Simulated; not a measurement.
# Run report: Pt, elastic-constant calculation (part 1 of 2)

The run: elastic-constant calculation of Pt (1 atom in the cell). Method and program: DFT PBE, scalar-relativistic, plane waves, PAW, no spin polarisation.

The structure was made by a generator, so it may or may not be a known phase. Figures and captions count atoms from 1; the log counts them from 0 in places.

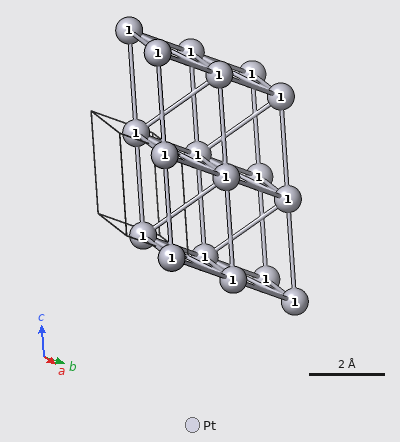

**Figure 1.** The structure as given in the input (ball-and-stick view of the cell of the calculation, repeated 2 × 3 × 2, seen slightly off an axis; atoms are numbered from 1 in the order of the input). An atom can appear more than once, as a periodic image.

Key numbers:

- outcome: converged
- space group (tolerance 0.01 Å): I4/mmm (139)
- electrons treated: 18
- free energy: −12523.0513 eV
- Fermi energy: 21.828 eV
- gap on the k-point mesh: none (metallic)
- pressure: 0.00 GPa
- bulk modulus (Hill): 236.7 GPa
- shear modulus (Hill): 56.3 GPa
- largest force (length of the vector): under 0.001 eV/Å
- elastic stability: stable
- hardware: 1 thread of Intel Xeon @ 2.50GHz (Skylake/Cascade Lake), 189 GiB of memory available, shared host
- wall time: 29 min
- peak memory: 1.5 GiB

Results are sensitive to the k-point mesh. Spin–orbit coupling is left out, which matters for Pt.

Input file:
```yaml
crystal:
  lattice:
    - [-1.7014874953, 1.7014874953, 1.3699381817]
    - [1.7014874953, -1.7014874953, 1.3699381817]
    - [1.7014874953, 1.7014874953, -1.3699381817]
  atoms:
    - { symbol: Pt, position: [0.5, 0.5, 0.0] }
basis:
  ecutwfc: 420
kpoints:
  mp_grid: { grid: [28, 28, 28] }
hamiltonian:
  xc: pbe
scf:
  occupations: { method: fermi_dirac, width: 0.15 }
output:
  forces: true
  stress: true
  eigenvalues: true
elastic:
  mode: relaxed_ion
  amplitude: 0.005
```

Launch command:
```bash
dft run input.yaml --threads 1 --pin off --max-ram 2560MiB --backend cpu --events-out ev --progress --plain --runs-dir out
```

The program's output:
```
Engine: dft, x86_64-unknown-linux-gnu
Pseudopotentials: kind: paw
Pseudopotential: Pt, paw, valence charge 18, recommended cutoff 420 eV (normal), Pt.paw
Functional definition: PBE
  parameter kappa = 0.804
  parameter beta = 0.06672455060314922
  exchange = pbe_x(kappa = kappa, mu = beta*pi^2/3)
  correlation = pbe_c(beta = beta)
Crystal: 1 atoms, lattice volume = 15.864 Å³
Basis set: ecut = 420 eV, 325 PW (Γ), exchange–correlation on 40×40×40 points (8 copies of the dense FFT grid, shifted against one another)
Bands: 13, of which v1, the nominal top of the filled ones, is band 9 counted from 1 (8 counted from 0)
Symmetry: 16 space group operations
Space group: I4/mmm (ITA 139), of the structure as read, at distance tolerance 2.5e-5 Å
k-points: 1639 of 21952
Non-local potential: Pt, projectors of the file, l = 0: 3, l = 1: 2, l = 2: 2, l = 3: 1
PAW form: soft (Blöchl's): semilocal exchange-correlation on the pseudo side does not see the compensation charge
PAW one-centre angular grid: Pt, 590 points (default); XC on 64 Gauss nodes
Initial density: superposition of atomic densities (neutral atoms: chi_scale 0, normalization atom), corrected by the library's trained network
Initial wavefunctions: pseudopotential atomic-orbital guess
Functional: x = pbe(κ = 0.804, μ = 0.2195149727645171), c = pbe(β = 0.06672455060314922)
SCF iter   1: F=—  HF=-12523.050676 eV  |F-HF|=—  |Δ(HF+E_count)|=         —  Δρ=2.93e-3  dr2=2.99e-4  ethr=1.77e-3  ⟨swp⟩=4.9  Hψ=114503  notcnv=0
preconditioner: auto → none  [metal: Δε(μ)=0.001 eV  Ē_g=13.738 eV  σ=0.150 eV  W_gap=0.00  n_scr=4 (ndim 8)  ℏωp=29.5 eV  f_vac=0.000  D(μ)=1.14/eV (n_scr^D=12)  sad-step TF]
SCF iter   2: F=—  HF=-12523.051170 eV  |F-HF|=—  |Δ(HF+E_count)|=   4.95e-4  Δρ=1.63e-3  dr2=8.71e-5  ethr=1.66e-6  ⟨swp⟩=2.5  Hψ=45658  notcnv=0
SCF iter   3: F=—  HF=-12523.051346 eV  |F-HF|=—  |Δ(HF+E_count)|=   1.75e-4  Δρ=2.99e-4  dr2=1.36e-5  ethr=4.84e-7  ⟨swp⟩=2.0  Hψ=29308  notcnv=0
SCF iter   4: F=—  HF=-12523.051342 eV  |F-HF|=—  |Δ(HF+E_count)|=   3.51e-6  Δρ=8.56e-5  dr2=3.66e-7  ethr=7.53e-8  ⟨swp⟩=2.1  Hψ=29551  notcnv=0
SCF iter   5: F=—  HF=-12523.051339 eV  |F-HF|=—  |Δ(HF+E_count)|=   2.84e-6  Δρ=1.70e-5  dr2=1.22e-8  ethr=2.03e-9  ⟨swp⟩=2.6  Hψ=33620  notcnv=0
SCF iter   6: F=—  HF=-12523.051339 eV  |F-HF|=—  |Δ(HF+E_count)|=   4.29e-9  Δρ=5.16e-6  dr2=2.71e-9  ethr=6.78e-11  ⟨swp⟩=2.7  Hψ=34396  notcnv=0
SCF iter   7: F=—  HF=-12523.051339 eV  |F-HF|=—  |Δ(HF+E_count)|=  7.68e-10  Δρ=5.30e-7  dr2=2.43e-11  ethr=1.50e-11  ⟨swp⟩=2.0  Hψ=28022  notcnv=0
SCF iter   8: F=—  HF=-12523.051339 eV  |F-HF|=—  |Δ(HF+E_count)|=  1.82e-12  Δρ=1.15e-7  dr2=1.49e-12  ethr=1.35e-13 (applied; sched 1.00e-12)  ⟨swp⟩=2.1  Hψ=35619  notcnv=0
SCF iter   9: F=-12523.051339 eV  HF=-12523.051339 eV  |F-HF|=1.82e-12  |Δ(HF+E_count)|=  9.09e-12  Δρ=9.00e-9  dr2=5.02e-15  ethr=1.00e-12  ⟨swp⟩=4.0  Hψ=66786  notcnv=0
SCF 1 converged in 9 iterations: F = -12523.051339 eV  dr2 = 5.02e-15
  greatest PAW one-centre occupation: 1.000 electrons in one spin orbital (limit 2), on the Pt atom at site 0 (counted from 0), in its partial waves of l = 0
Crystal: 1 atoms, lattice volume = 15.706 Å³
Basis set: ecut = 420 eV, 317 PW (Γ), exchange–correlation on 40×40×40 points (8 copies of the dense FFT grid, shifted against one another)
Symmetry: 8 space group operations
k-points: 3060 of 21952
Initial density: handed on by an earlier stage of this run
Initial wavefunctions: those handed on with the density
iter 1 solved again at ethr=6.99e-7 eV; its pass at ethr=3.10e-3 eV (dr2=1.26e-4 eV) is discarded
SCF iter   1: F=—  HF=-12523.050069 eV  |F-HF|=—  |Δ(HF+E_count)|=         —  Δρ=1.16e-3  dr2=8.93e-5  ethr=6.99e-7  ⟨swp⟩=2.1  Hψ=284119  notcnv=0
preconditioner: auto → none  [metal: Δε(μ)=0.001 eV  Ē_g=13.838 eV  σ=0.150 eV  W_gap=0.00  n_scr=4 (ndim 8)  ℏωp=29.6 eV  f_vac=0.000  D(μ)=1.13/eV (n_scr^D=12)]
SCF iter   2: F=—  HF=-12523.050060 eV  |F-HF|=—  |Δ(HF+E_count)|=   8.45e-6  Δρ=5.51e-4  dr2=1.18e-5  ethr=4.96e-7  ⟨swp⟩=2.3  Hψ=53595  notcnv=0
SCF iter   3: F=—  HF=-12523.050061 eV  |F-HF|=—  |Δ(HF+E_count)|=   7.89e-7  Δρ=2.19e-4  dr2=2.04e-6  ethr=6.53e-8  ⟨swp⟩=2.2  Hψ=66826  notcnv=0
SCF iter   4: F=—  HF=-12523.050060 eV  |F-HF|=—  |Δ(HF+E_count)|=   1.12e-6  Δρ=1.92e-5  dr2=1.35e-8  ethr=1.14e-8  ⟨swp⟩=2.0  Hψ=54638  notcnv=0
SCF iter   5: F=—  HF=-12523.050060 eV  |F-HF|=—  |Δ(HF+E_count)|=   9.94e-9  Δρ=3.63e-6  dr2=4.48e-10  ethr=7.49e-11  ⟨swp⟩=2.4  Hψ=68438  notcnv=0
SCF iter   6: F=—  HF=-12523.050060 eV  |F-HF|=—  |Δ(HF+E_count)|=  2.80e-10  Δρ=2.90e-7  dr2=4.55e-12  ethr=2.49e-12  ⟨swp⟩=2.8  Hψ=69469  notcnv=0
SCF iter   7: F=—  HF=-12523.050060 eV  |F-HF|=—  |Δ(HF+E_count)|=  9.09e-12  Δρ=5.73e-8  dr2=1.16e-13  ethr=2.53e-14 (applied; sched 1.00e-12)  ⟨swp⟩=2.3  Hψ=68668  notcnv=0
SCF iter   8: F=-12523.050060 eV  HF=-12523.050060 eV  |F-HF|=9.09e-12  |Δ(HF+E_count)|=    0.00e0  Δρ=1.26e-8  dr2=8.95e-15  ethr=1.00e-12  ⟨swp⟩=4.0  Hψ=122226  notcnv=0
SCF 2 converged in 8 iterations: F = -12523.050060 eV  dr2 = 8.95e-15
Crystal: 1 atoms, lattice volume = 16.023 Å³
iter 1 solved again at ethr=1.96e-9 eV; its pass at ethr=3.10e-3 eV (dr2=3.53e-7 eV) is discarded
SCF iter   1: F=—  HF=-12523.050075 eV  |F-HF|=—  |Δ(HF+E_count)|=         —  Δρ=1.55e-4  dr2=3.99e-7  ethr=1.96e-9  ⟨swp⟩=2.1  Hψ=257757  notcnv=0
preconditioner: auto → none  [metal: Δε(μ)=0.001 eV  Ē_g=13.638 eV  σ=0.150 eV  W_gap=0.00  n_scr=4 (ndim 8)  ℏωp=29.3 eV  f_vac=0.000  D(μ)=1.16/eV (n_scr^D=12)]
SCF iter   2: F=—  HF=-12523.050082 eV  |F-HF|=—  |Δ(HF+E_count)|=   7.10e-6  Δρ=7.48e-5  dr2=5.34e-8  ethr=1.96e-9  ⟨swp⟩=2.1  Hψ=55678  notcnv=0
SCF iter   3: F=—  HF=-12523.050084 eV  |F-HF|=—  |Δ(HF+E_count)|=   1.66e-6  Δρ=3.52e-5  dr2=1.05e-8  ethr=2.97e-10  ⟨swp⟩=2.3  Hψ=58662  notcnv=0
SCF iter   4: F=—  HF=-12523.050084 eV  |F-HF|=—  |Δ(HF+E_count)|=   4.71e-7  Δρ=2.01e-6  dr2=5.55e-11  ethr=5.83e-11  ⟨swp⟩=1.2  Hψ=42842  notcnv=0
SCF iter   5: F=—  HF=-12523.050084 eV  |F-HF|=—  |Δ(HF+E_count)|=   1.53e-9  Δρ=1.86e-7  dr2=9.87e-13  ethr=3.08e-13 (applied; sched 1.00e-12)  ⟨swp⟩=2.3  Hψ=60569  notcnv=0
SCF iter   6: F=-12523.050084 eV  HF=-12523.050084 eV  |F-HF|=0.00e0  |Δ(HF+E_count)|=  5.46e-12  Δρ=2.13e-8  dr2=2.19e-14  ethr=1.00e-12  ⟨swp⟩=4.0  Hψ=131044  notcnv=0
SCF 3 converged in 6 iterations: F = -12523.050084 eV  dr2 = 2.19e-14
Crystal: 1 atoms, lattice volume = 15.944 Å³
SCF iter   1: F=—  HF=-12523.051019 eV  |F-HF|=—  |Δ(HF+E_count)|=         —  Δρ=5.31e-5  dr2=9.26e-9  ethr=1.00e-12  ⟨swp⟩=8.6  Hψ=319953  notcnv=0
preconditioner: auto → none  [metal: Δε(μ)=0.001 eV  Ē_g=13.687 eV  σ=0.150 eV  W_gap=0.00  n_scr=4 (ndim 8)  ℏωp=29.4 eV  f_vac=0.000  D(μ)=1.15/eV (n_scr^D=12)]
SCF iter   2: F=—  HF=-12523.051020 eV  |F-HF|=—  |Δ(HF+E_count)|=   9.21e-7  Δρ=2.66e-5  dr2=2.31e-9  ethr=1.00e-12  ⟨swp⟩=2.0  Hψ=78034  notcnv=0
SCF iter   3: F=—  HF=-12523.051020 eV  |F-HF|=—  |Δ(HF+E_count)|=   3.07e-7  Δρ=1.36e-7  dr2=2.73e-12  ethr=1.00e-12  ⟨swp⟩=2.0  Hψ=53724  notcnv=0
SCF iter   4: F=—  HF=-12523.051020 eV  |F-HF|=—  |Δ(HF+E_count)|=  1.82e-12  Δρ=3.95e-8  dr2=1.29e-13  ethr=1.00e-12  ⟨swp⟩=4.9  Hψ=139777  notcnv=0
SCF iter   5: F=-12523.051020 eV  HF=-12523.051020 eV  |F-HF|=7.28e-12  |Δ(HF+E_count)|=  3.64e-12  Δρ=1.40e-8  dr2=6.04e-15  ethr=1.00e-12  ⟨swp⟩=3.8  Hψ=115142  notcnv=0
SCF 4 converged in 5 iterations: F = -12523.051020 eV  dr2 = 6.04e-15
Crystal: 1 atoms, lattice volume = 15.785 Å³
SCF iter   1: F=—  HF=-12523.051025 eV  |F-HF|=—  |Δ(HF+E_count)|=         —  Δρ=1.83e-5  dr2=1.10e-9  ethr=1.00e-12  ⟨swp⟩=9.2  Hψ=332062  notcnv=0
preconditioner: auto → none  [metal: Δε(μ)=0.001 eV  Ē_g=13.791 eV  σ=0.150 eV  W_gap=0.00  n_scr=4 (ndim 8)  ℏωp=29.6 eV  f_vac=0.000  D(μ)=1.13/eV (n_scr^D=12)]
SCF iter   2: F=—  HF=-12523.051025 eV  |F-HF|=—  |Δ(HF+E_count)|=   1.00e-7  Δρ=9.14e-6  dr2=2.72e-10  ethr=1.00e-12  ⟨swp⟩=1.0  Hψ=64262  notcnv=0
SCF iter   3: F=—  HF=-12523.051025 eV  |F-HF|=—  |Δ(HF+E_count)|=   3.34e-8  Δρ=1.97e-7  dr2=5.29e-12  ethr=1.00e-12  ⟨swp⟩=1.0  Hψ=39822  notcnv=0
SCF iter   4: F=-12523.051025 eV  HF=-12523.051025 eV  |F-HF|=7.28e-12  |Δ(HF+E_count)|=  5.46e-12  Δρ=1.43e-8  dr2=1.32e-14  ethr=1.00e-12  ⟨swp⟩=3.0  Hψ=165076  notcnv=0
SCF 5 converged in 4 iterations: F = -12523.051025 eV  dr2 = 1.32e-14
iter 1 solved again at ethr=1.10e-6 eV; its pass at ethr=3.10e-3 eV (dr2=1.97e-4 eV) is discarded
SCF iter   1: F=—  HF=-12523.049017 eV  |F-HF|=—  |Δ(HF+E_count)|=         —  Δρ=1.62e-3  dr2=1.52e-4  ethr=1.10e-6  ⟨swp⟩=2.1  Hψ=148481  notcnv=0
preconditioner: auto → none  [metal: Δε(μ)=0.001 eV  Ē_g=13.860 eV  σ=0.150 eV  W_gap=0.00  n_scr=4 (ndim 8)  ℏωp=29.6 eV  f_vac=0.000  D(μ)=1.12/eV (n_scr^D=12)]
SCF iter   2: F=—  HF=-12523.048988 eV  |F-HF|=—  |Δ(HF+E_count)|=   2.98e-5  Δρ=6.81e-4  dr2=1.78e-5  ethr=8.45e-7  ⟨swp⟩=2.6  Hψ=33977  notcnv=0
SCF iter   3: F=—  HF=-12523.048988 eV  |F-HF|=—  |Δ(HF+E_count)|=   4.77e-8  Δρ=2.40e-4  dr2=2.84e-6  ethr=9.90e-8  ⟨swp⟩=2.4  Hψ=36433  notcnv=0
SCF iter   4: F=—  HF=-12523.048987 eV  |F-HF|=—  |Δ(HF+E_count)|=   9.02e-7  Δρ=3.93e-5  dr2=6.75e-8  ethr=1.58e-8  ⟨swp⟩=2.5  Hψ=30465  notcnv=0
SCF iter   5: F=—  HF=-12523.048987 eV  |F-HF|=—  |Δ(HF+E_count)|=   1.48e-8  Δρ=5.10e-6  dr2=1.01e-9  ethr=3.75e-10  ⟨swp⟩=2.2  Hψ=36227  notcnv=0
SCF iter   6: F=—  HF=-12523.048987 eV  |F-HF|=—  |Δ(HF+E_count)|=  4.91e-10  Δρ=2.75e-7  dr2=3.73e-12  ethr=5.64e-12  ⟨swp⟩=2.6  Hψ=37105  notcnv=0
SCF iter   7: F=-12523.048987 eV  HF=-12523.048987 eV  |F-HF|=1.82e-12  |Δ(HF+E_count)|=  7.28e-12  Δρ=1.89e-8  dr2=2.12e-14  ethr=1.00e-12  ⟨swp⟩=2.9  Hψ=83643  notcnv=0
SCF 6 converged in 7 iterations: F = -12523.048987 eV  dr2 = 2.12e-14
Basis set: ecut = 420 eV, 333 PW (Γ), exchange–correlation on 40×40×40 points (8 copies of the dense FFT grid, shifted against one another)
iter 1 solved again at ethr=5.59e-9 eV; its pass at ethr=3.10e-3 eV (dr2=1.01e-6 eV) is discarded
SCF iter   1: F=—  HF=-12523.049190 eV  |F-HF|=—  |Δ(HF+E_count)|=         —  Δρ=1.57e-4  dr2=9.95e-7  ethr=5.59e-9  ⟨swp⟩=2.1  Hψ=137470  notcnv=0
preconditioner: auto → none  [metal: Δε(μ)=0.002 eV  Ē_g=13.623 eV  σ=0.150 eV  W_gap=0.00  n_scr=4 (ndim 8)  ℏωp=29.3 eV  f_vac=0.000  D(μ)=1.17/eV (n_scr^D=12)]
SCF iter   2: F=—  HF=-12523.049194 eV  |F-HF|=—  |Δ(HF+E_count)|=   3.90e-6  Δρ=6.69e-5  dr2=7.58e-8  ethr=5.53e-9  ⟨swp⟩=2.1  Hψ=30633  notcnv=0
SCF iter   3: F=—  HF=-12523.049195 eV  |F-HF|=—  |Δ(HF+E_count)|=   8.27e-7  Δρ=3.52e-5  dr2=1.18e-8  ethr=4.21e-10  ⟨swp⟩=2.5  Hψ=32653  notcnv=0
SCF iter   4: F=—  HF=-12523.049195 eV  |F-HF|=—  |Δ(HF+E_count)|=   2.95e-7  Δρ=1.48e-5  dr2=2.45e-9  ethr=6.54e-11  ⟨swp⟩=1.0  Hψ=21307  notcnv=0
SCF iter   5: F=—  HF=-12523.049195 eV  |F-HF|=—  |Δ(HF+E_count)|=   5.64e-8  Δρ=3.16e-6  dr2=1.09e-10  ethr=1.36e-11  ⟨swp⟩=1.0  Hψ=21307  notcnv=0
SCF iter   6: F=—  HF=-12523.049195 eV  |F-HF|=—  |Δ(HF+E_count)|=   2.79e-9  Δρ=3.29e-7  dr2=8.69e-13  ethr=6.06e-13 (applied; sched 1.00e-12)  ⟨swp⟩=2.5  Hψ=31394  notcnv=0
SCF iter   7: F=-12523.049195 eV  HF=-12523.049195 eV  |F-HF|=7.28e-12  |Δ(HF+E_count)|=  3.27e-11  Δρ=2.07e-8  dr2=5.69e-15  ethr=1.00e-12  ⟨swp⟩=4.0  Hψ=68407  notcnv=0
SCF 7 converged in 7 iterations: F = -12523.049195 eV  dr2 = 5.69e-15
SCF iter   1: F=—  HF=-12523.050791 eV  |F-HF|=—  |Δ(HF+E_count)|=         —  Δρ=5.94e-5  dr2=1.16e-8  ethr=1.00e-12  ⟨swp⟩=8.5  Hψ=171099  notcnv=0
preconditioner: auto → none  [metal: Δε(μ)=0.000 eV  Ē_g=13.682 eV  σ=0.150 eV  W_gap=0.00  n_scr=4 (ndim 8)  ℏωp=29.4 eV  f_vac=0.000  D(μ)=1.16/eV (n_scr^D=12)]
SCF iter   2: F=—  HF=-12523.050792 eV  |F-HF|=—  |Δ(HF+E_count)|=   1.03e-6  Δρ=2.97e-5  dr2=2.90e-9  ethr=1.00e-12  ⟨swp⟩=2.0  Hψ=42477  notcnv=0
SCF iter   3: F=—  HF=-12523.050793 eV  |F-HF|=—  |Δ(HF+E_count)|=   3.43e-7  Δρ=2.28e-7  dr2=7.64e-12  ethr=1.00e-12  ⟨swp⟩=2.0  Hψ=29418  notcnv=0
SCF iter   4: F=—  HF=-12523.050793 eV  |F-HF|=—  |Δ(HF+E_count)|=  1.82e-12  Δρ=7.03e-8  dr2=2.03e-13  ethr=4.24e-14 (applied; sched 1.00e-12)  ⟨swp⟩=2.1  Hψ=29847  notcnv=0
SCF iter   5: F=-12523.050793 eV  HF=-12523.050793 eV  |F-HF|=3.64e-12  |Δ(HF+E_count)|=    0.00e0  Δρ=2.33e-8  dr2=1.82e-14  ethr=1.00e-12  ⟨swp⟩=3.9  Hψ=61584  notcnv=0
SCF 8 converged in 5 iterations: F = -12523.050793 eV  dr2 = 1.82e-14
SCF iter   1: F=—  HF=-12523.050762 eV  |F-HF|=—  |Δ(HF+E_count)|=         —  Δρ=7.50e-7  dr2=3.26e-11  ethr=1.00e-12  ⟨swp⟩=9.0  Hψ=176090  notcnv=0
preconditioner: auto → none  [metal: Δε(μ)=0.001 eV  Ē_g=13.795 eV  σ=0.150 eV  W_gap=0.00  n_scr=4 (ndim 8)  ℏωp=29.6 eV  f_vac=0.000  D(μ)=1.13/eV (n_scr^D=12)]
SCF iter   2: F=—  HF=-12523.050762 eV  |F-HF|=—  |Δ(HF+E_count)|=  1.82e-12  Δρ=3.18e-7  dr2=3.35e-12  ethr=1.81e-13 (applied; sched 1.00e-12)  ⟨swp⟩=1.8  Hψ=40140  notcnv=0
SCF iter   3: F=—  HF=-12523.050762 eV  |F-HF|=—  |Δ(HF+E_count)|=    0.00e0  Δρ=1.43e-7  dr2=6.19e-13  ethr=1.86e-14 (applied; sched 1.00e-12)  ⟨swp⟩=2.7  Hψ=37356  notcnv=0
SCF iter   4: F=-12523.050762 eV  HF=-12523.050762 eV  |F-HF|=7.28e-12  |Δ(HF+E_count)|=    0.00e0  Δρ=9.40e-9  dr2=2.64e-15  ethr=1.00e-12  ⟨swp⟩=2.1  Hψ=78185  notcnv=0
SCF 9 converged in 4 iterations: F = -12523.050762 eV  dr2 = 2.64e-15
Basis set: ecut = 420 eV, 321 PW (Γ), exchange–correlation on 40×40×40 points (8 copies of the dense FFT grid, shifted against one another)
Symmetry: 4 space group operations
k-points: 5700 of 21952
iter 1 solved again at ethr=2.05e-7 eV; its pass at ethr=3.10e-3 eV (dr2=3.69e-5 eV) is discarded
SCF iter   1: F=—  HF=-12523.050838 eV  |F-HF|=—  |Δ(HF+E_count)|=         —  Δρ=1.14e-3  dr2=3.69e-5  ethr=2.05e-7  ⟨swp⟩=2.1  Hψ=539380  notcnv=0
preconditioner: auto → none  [metal: Δε(μ)=0.000 eV  Ē_g=13.740 eV  σ=0.150 eV  W_gap=0.00  n_scr=4 (ndim 8)  ℏωp=29.5 eV  f_vac=0.000  D(μ)=1.14/eV (n_scr^D=12)]
SCF iter   2: F=—  HF=-12523.050837 eV  |F-HF|=—  |Δ(HF+E_count)|=   9.05e-7  Δρ=5.13e-4  dr2=6.35e-6  ethr=2.05e-7  ⟨swp⟩=1.0  Hψ=74100  notcnv=0
SCF iter   3: F=—  HF=-12523.050835 eV  |F-HF|=—  |Δ(HF+E_count)|=   1.96e-6  Δρ=5.36e-5  dr2=7.85e-8  ethr=3.53e-8  ⟨swp⟩=1.0  Hψ=74100  notcnv=0
SCF iter   4: F=—  HF=-12523.050835 eV  |F-HF|=—  |Δ(HF+E_count)|=   5.81e-7  Δρ=7.69e-6  dr2=7.12e-9  ethr=4.36e-10  ⟨swp⟩=2.3  Hψ=110665  notcnv=0
SCF iter   5: F=—  HF=-12523.050835 eV  |F-HF|=—  |Δ(HF+E_count)|=   1.64e-9  Δρ=2.84e-6  dr2=4.17e-10  ethr=3.96e-11  ⟨swp⟩=2.1  Hψ=109198  notcnv=0
SCF iter   6: F=—  HF=-12523.050835 eV  |F-HF|=—  |Δ(HF+E_count)|=  2.13e-10  Δρ=3.92e-7  dr2=9.52e-12  ethr=2.32e-12  ⟨swp⟩=2.2  Hψ=109112  notcnv=0
SCF iter   7: F=—  HF=-12523.050835 eV  |F-HF|=—  |Δ(HF+E_count)|=  9.09e-12  Δρ=4.35e-8  dr2=1.06e-13  ethr=5.29e-14 (applied; sched 1.00e-12)  ⟨swp⟩=2.3  Hψ=122457  notcnv=0
SCF iter   8: F=-12523.050835 eV  HF=-12523.050835 eV  |F-HF|=3.64e-12  |Δ(HF+E_count)|=  3.64e-12  Δρ=5.45e-9  dr2=1.61e-15  ethr=1.00e-12  ⟨swp⟩=4.0  Hψ=222057  notcnv=0
SCF 10 converged in 8 iterations: F = -12523.050835 eV  dr2 = 1.61e-15
iter 1 solved again at ethr=1.07e-9 eV; its pass at ethr=3.10e-3 eV (dr2=1.92e-7 eV) is discarded
```
